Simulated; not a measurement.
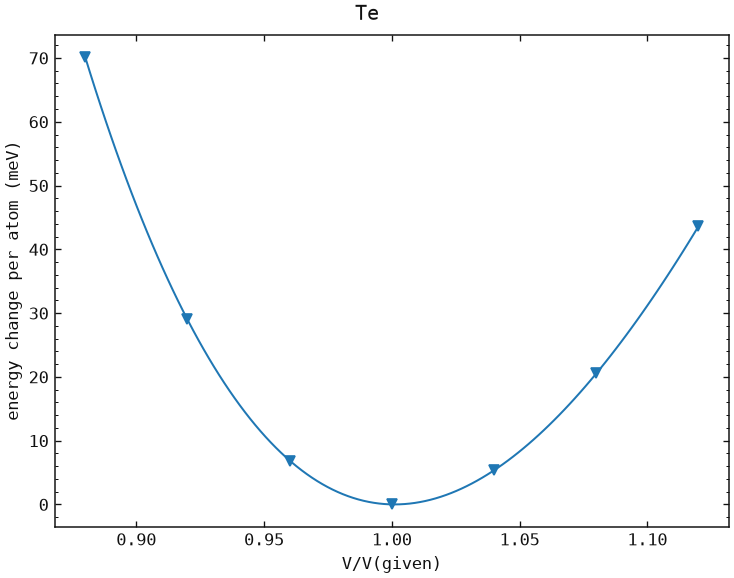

Plotted: energy change per atom against V/V(given) for Te, space group P3_121 (No. 152).

The given structure:
```xyz
3
Lattice="6.5491 0.0000 0.0000 -3.2746 5.6717 0.0000 0.0000 0.0000 5.7801" Properties=species:S:1:pos:R:3 pbc="T T T"
Te   -2.1293    5.6717    1.9267
Te    5.9765    0.9919    3.8534
Te    2.7019    4.6799    0.0000
```

How it was computed, with an electronic-structure code: plane-wave DFT, scalar-relativistic PAW made under PBE with cores redone for the functional, no dispersion; the given relaxed cell is scaled uniformly, energy at zero smearing counts from the unscaled cell, pressure at the given Fermi-Dirac smearing is positive in compression. Level: RPBE, no spin polarisation.

- wave cutoff: 420 eV
- smearing width: 0.05 eV
- k mesh: 5×5×5

V(given) is 71.57 Å³/atom.

From this curve and the settings, what does the calculation give for the pressure at the same points?

The pressure falls from 2.92 GPa at V/V(given) 0.88 to −1.48 GPa at 1.12, and changes sign near 1.00.

```tsv
V/V(given)	pressure (GPa)
0.88	2.92
0.92	1.73
0.96	0.78
1.00	0.02
1.04	-0.60
1.08	-1.09
1.12	-1.48
```

Caveats: bonds stretch with the cell, so the curve is stiffer than the relaxed crystal; no dispersion: the cell expands far past the measured one.

Run times: 7 timed runs behind this (RPBE equation of state; inputs of 3 atoms) needed 1.1 to 1.3 s of wall time each (median 1.2 s), on 4 threads (processor not recorded). The program was a development build.
